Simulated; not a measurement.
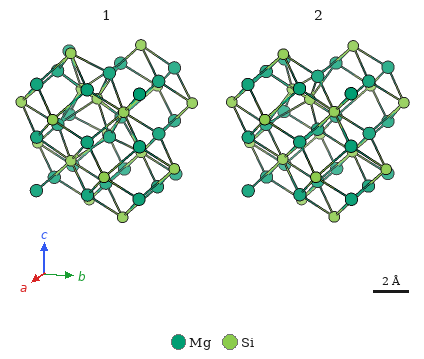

Two geometries of a defect cell of composition Mg64Si33 (cell charge −1), drawn at one scale. One is the start of a relaxation, the other its converged end. A ball-and-stick model of the atoms within 5.8 Å of the atom that moves most (axes of the cell of the calculation (origin shifted)), seen slightly off an axis.

The calculation used DFT, PBEsol, PAW, plane waves. Settings: plane-wave cutoff 420 eV; k-point mesh 1 × 1 × 1; mesh shifted by (0.25, 0.25, 0.25); collinear spin; atoms relaxed in a fixed cell; force threshold 0.03 eV/Å; at most 80 steps.

Q: Which geometry has the lower energy?

A: Structure 1 is the relaxed one. The atom that moves furthest is a Mg atom (0.60 Å along [1 1 −1]). Largest moves by element: Mg 0.60 Å, Si 0.16 Å. The cell stays as it was. Near-neighbour distances that change, for instance: Mg–Si 1.865 → 2.490 Å, Mg–Si 1.888 → 2.491 Å, Mg–Si 1.929 → 2.488 Å, Mg–Si 2.984 → 2.763 Å. Among the angles between lasting bonds that change: Si–Mg–Si 119.2° → 105.5°, Si–Mg–Si 118.6° → 105.2°, Si–Mg–Si 118.0° → 104.8°. The energy falls by 10.059 eV per cell of the calculation in 6 geometry steps. The largest force component goes from 9.5 to 0.023 eV/Å. The run took 11 s on 1 × NVIDIA GB200 with 8 threads of Arm Neoverse-V2, peak memory 2.2 GiB.

Limits of the set-up: the cell is charged, on a uniform background, and energies carry no finite-size correction.
